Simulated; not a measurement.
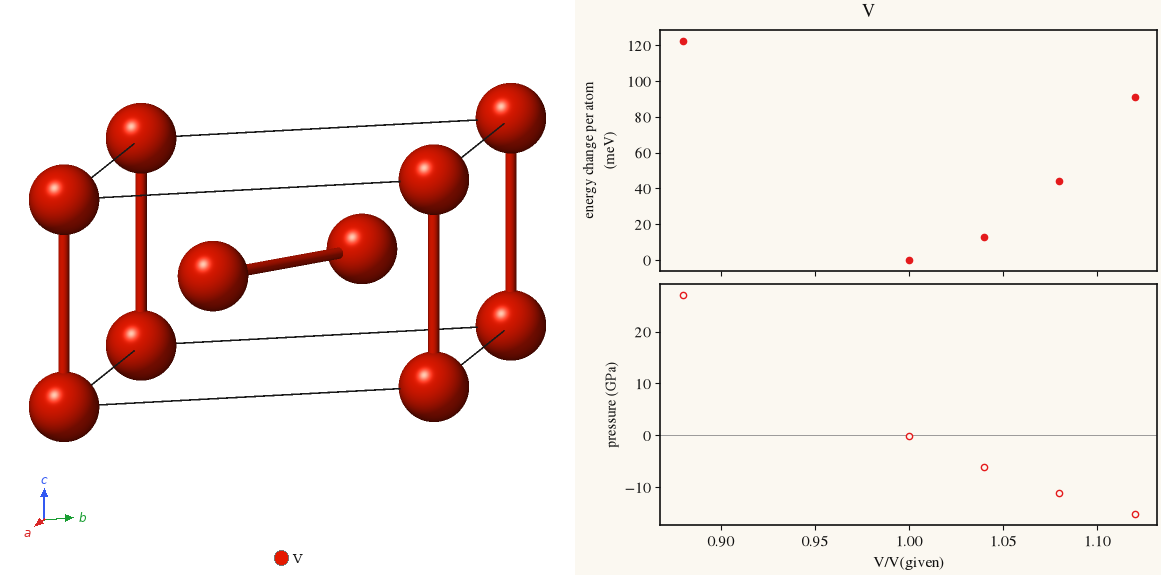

The picture above shows the energy change per atom and pressure against V/V(given) for V, space group P6/mmm (No. 191). The conventional cell is drawn beside the plot.

Cell as given: a = 4.476 Å, b = 4.476 Å, c = 2.407 Å, α = 90.00°, β = 90.00°, γ = 120.00°; 3 atoms.

How it was computed, with an electronic-structure code: plane-wave DFT, scalar-relativistic PAW made under PBE with cores redone for the functional, no dispersion; the given relaxed cell is scaled uniformly, energy at zero smearing counts from the unscaled cell, pressure at the given Fermi-Dirac smearing is positive in compression. Level: revPBE, no spin polarisation.

- wave cutoff: 420 eV
- smearing width: 0.1 eV
- k mesh: 9×9×15

V(given) is 13.92 Å³/atom.

The points at V/V(given) 0.92 and 0.96 are left out of the plot. What values does the calculation give there?

| V/V(given) | energy change per atom (meV) | pressure (GPa) |
| --- | --- | --- |
| 0.92 | 49 | 16.14 |
| 0.96 | 11 | 7.20 |

Run times: 7 timed runs behind this (revPBE equation of state; inputs of 3 atoms) needed 2.1 to 4.5 s of wall time each (median 3.3 s), on 2 threads (processor not recorded). The program was a development build.
